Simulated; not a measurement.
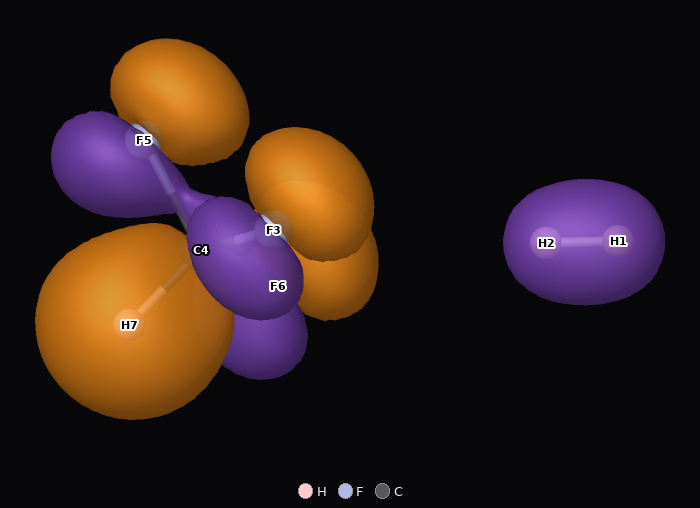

The picture shows: H₂···CHF₃ (SMILES [H][H].FC(F)F). The HOMO at ±0.1 Å⁻³ᐟ² (orange and purple are the two phases), seen from one side.

Geometry: PBE0-D4/def2-TZVP.

Computed with RKS PBE0-D4/def2-TZVPPD.

Input

```
crystal:
  periodic: [false, false, false]
  atoms:
    - {symbol: H, position_ang: [0.326163, -0.046836, -3.141358]}
    - {symbol: H, position_ang: [0.228714, -0.033573, -2.401516]}
    - {symbol: F, position_ang: [1.000745, -0.349845, 0.516383]}
    - {symbol: C, position_ang: [-0.124617, -0.025302, 1.150154]}
    - {symbol: F, position_ang: [0.043522, 1.160617, 1.730472]}
    - {symbol: F, position_ang: [-1.100549, 0.078696, 0.249821]}
    - {symbol: H, position_ang: [-0.373977, -0.783656, 1.896144]}
basis:
  gaussian: {orbitals: "def2-TZVPPD.json"}
hamiltonian: {xc: pbe0, dispersion: d4}
output: {orbitals: {seedname: orbitals}}
```

Run with:

```sh
dft run in.yaml --threads 4 --pin off --events-out ev --progress --plain --max-ram 9574MiB
```

Question: Where does this orbital lie, and at what energy?

Answer: Its weight (Hirshfeld) is mainly on F6 (about 20 %), F5 (about 20 %), F3 (about 20 %), C4 (about 20 %) and H7 (about 20 %). Its energy is −11.42 eV.

Cost: the PBE0-D4/def2-TZVPPD run behind this (7 atoms in its input) took 1.6 s on 4 threads of Arm Neoverse V1. The host was shared with other jobs. The program was a development build.
